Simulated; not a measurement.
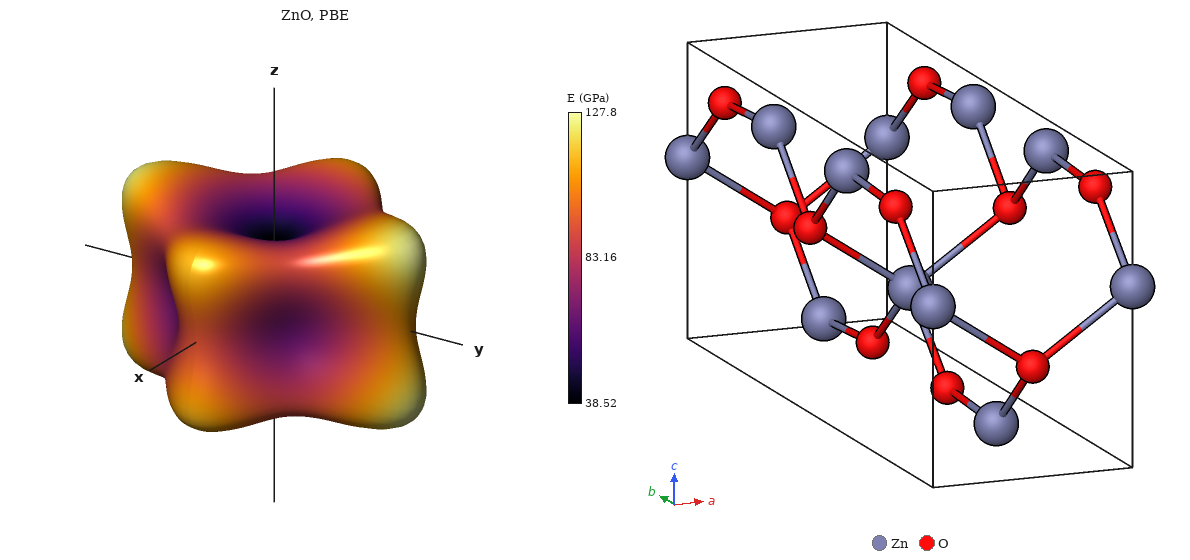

Plotted: Young's modulus as a surface whose radius and colour give its value in each direction for ZnO, space group Pmmn (No. 59) (cell built by us, not taken from a database). The cell is drawn beside the plot.

The given structure:
```xyz
12
Lattice="3.3496 0.0000 0.0000 0.0000 10.1502 0.0000 0.0000 0.0000 4.7530" Properties=species:S:1:pos:R:3 pbc="T T T"
Zn    1.6748    8.6430    0.5109
Zn    1.6748    1.5072    0.5109
Zn    0.0000    0.0000    2.9056
Zn    1.6748    5.0751    1.8474
Zn    0.0000    3.5679    4.2422
Zn    0.0000    6.5823    4.2422
O     1.6748    0.0000    1.7797
O     0.0000    8.6078    4.1445
O     0.0000    1.5424    4.1445
O     1.6748    3.5327    0.6085
O     1.6748    6.6175    0.6085
O     0.0000    5.0751    2.9733
```

Calculation: elastic stress-strain coefficients at zero temperature from small strains of the given cell, Voigt order xx yy zz yz xz xy, Cartesian axes of the cell vectors; plane waves with PAW datasets, Γ-centred k mesh. Level: PBE, no spin polarisation.

wave cutoff 420 eV; k mesh 8×4×6; occupations fixed; ions relaxed; strain amplitude 0.002.

> How anisotropic is Young's modulus?

Over all directions E runs from 39 to 128 GPa, a ratio of 3.3, a strong anisotropy.

> What is E along the Cartesian axes and along their diagonal?

E is 93 GPa along x, 108 GPa along y and 39 GPa along z, and 91 GPa along the body diagonal x + y + z.

The PBE elastic-constant run behind this (12 atoms in its input) needed 19 min on 4 threads of Arm Neoverse V1, with a peak memory of 1.2 GiB. The command was `dft run input.yaml --threads 4 --pin off --max-ram 8192MiB --backend cpu --events-out ev --progress --plain --runs-dir out`. The host was shared with other jobs. The program was a development build.
